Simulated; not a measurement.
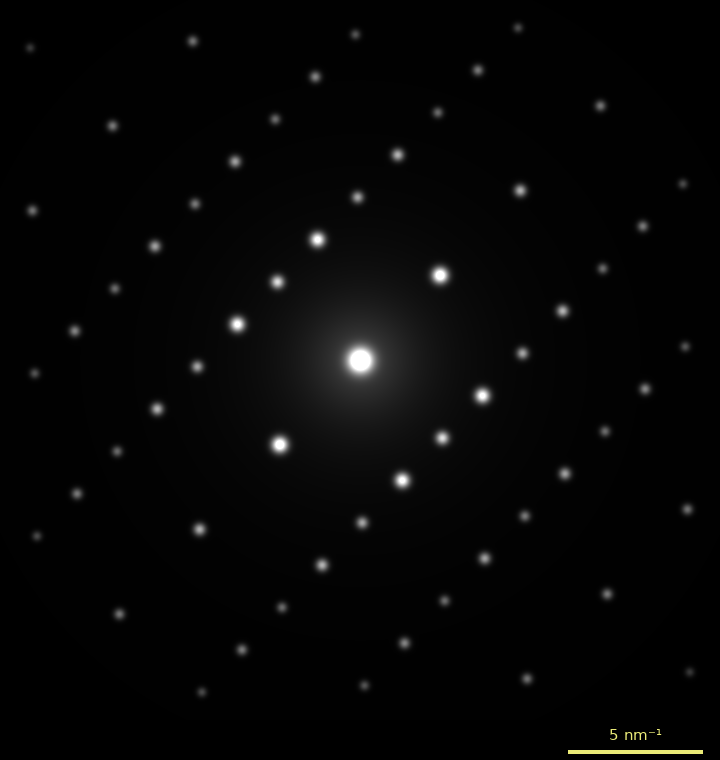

Computed electron diffraction pattern, 200 kV, single scattering only, B = 0.5 Å².

Candidate phases (model or computed cells):
A. Pt, space group P6/mmm (No. 191), a = 4.45 Å, c = 2.65 Å (hexagonal axes)
B. Si, space group Fm-3m (No. 225), a = 3.81 Å
C. Si, space group Im-3m (No. 229), a = 3.05 Å
D. Si, space group P6_3/mmc (No. 194), a = 2.712 Å, c = 4.573 Å (hexagonal axes)

Q: Identify the phase and the zone axis.

A: Candidate D (Si), along [100] or an equivalent direction. The spots form a rectangular net whose two shortest vectors correspond to d = 4.57 Å and 2.35 Å, 90.0° apart. They index as 0 0 1 (itself extinct) and 0 1 0; no zone of the other candidates with indices up to 3 has this net. Some points of the net are extinct or too weak to see.

Timing: 4 timed runs behind this took 1.5 to 5.4 s of wall time each, on 2 threads of Arm Neoverse V2 (where recorded). Some hosts were shared, and the program was a development build.
